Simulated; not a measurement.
ZnO

```
Zn O
1.0
     2.86233    0.00000    0.00000
     0.00000   10.00587    0.00000
     0.00000    0.00000    2.92378
Zn O
4 4
Direct
  0.00000 0.64105 0.75000
  0.50000 0.14105 0.75000
  0.00000 0.35895 0.25000
  0.50000 0.85895 0.25000
  0.00000 0.13922 0.25000
  0.50000 0.63922 0.25000
  0.00000 0.86078 0.75000
  0.50000 0.36078 0.75000
```

Space group Cmcm; a cell that goes back to a database of computed crystals (as listed there, or changed since), not necessarily the ambient phase; started from the TlCl-63 prototype, which need not be the ambient phase.

Theory: DFT, r2SCAN+rVV10, plane waves, PAW.

Core electrons are frozen (PAW), and the valence fields are smoothed inside the atomic spheres.

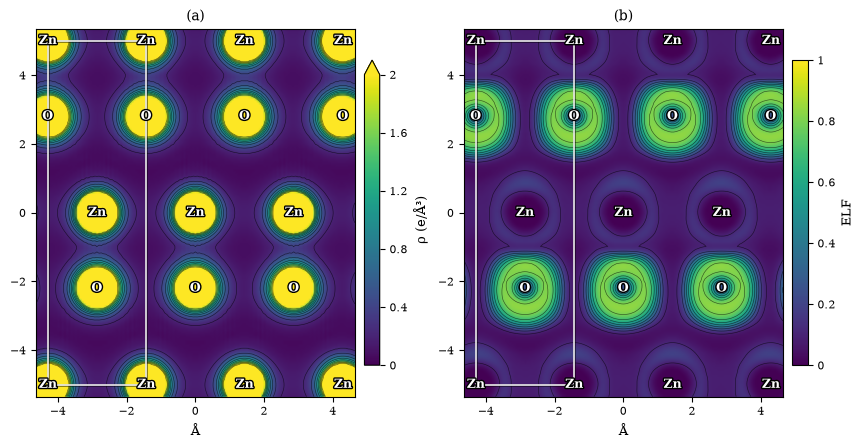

Figure 1. (a) valence charge density (pseudo); (b) ELF on the (001) plane of the conventional cell.

What do the fields say about this system?

Answer. The section cuts through Zn and O sites.
Zn–O (2.20 Å): the density is about 0.38 e/Å³ at the midpoint; the ELF peaks at about 0.85 in the valence shell of O, 0.6 Å from its nucleus, and drops to about 0.10 between the two atoms: no localised pair shows between them.
Between the atoms the lowest density in this plane is 0.05 e/Å³.

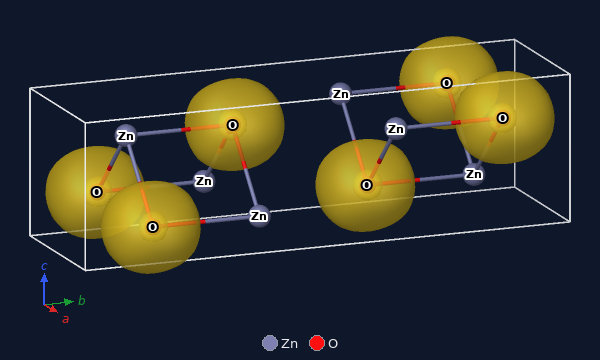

Figure 2. Isosurface of the ELF at 0.6 (yellow), seen slightly off an axis. Core shells and regions of very low density are left out. Sticks mark near contacts.

Where are the electrons localised?

Answer. The ELF exceeds this value in four regions wrapped around O (the valence shell of each), counted in one cell of 8 atoms. Any copies at cell faces, edges or corners count once. Along the contacts the grid gives the following. Zn–O (2.05 Å): the ELF peaks at about 0.80 in the valence shell of O, 0.6 Å from its nucleus, and is about 0.20 at the midpoint; no shared electron pair shows on this line.

Does the calculation give a band gap?

Answer. It is gapped, with a Kohn–Sham gap of 0.60 eV on the k-point mesh (the band edges may lie off the mesh, which would make the gap smaller).

Cost: the r2SCAN+rVV10 single point behind this (4 atoms in its input) took 26 s of wall time on 2 threads of Arm Neoverse V1, with a peak memory of 0.7 GiB. Launch command: `dft run input.yaml --threads 2 --pin off --max-ram 2211MiB --backend cpu --events-out ev --progress --plain --runs-dir out`. The host was shared, so the time is rough. The program was a development build.
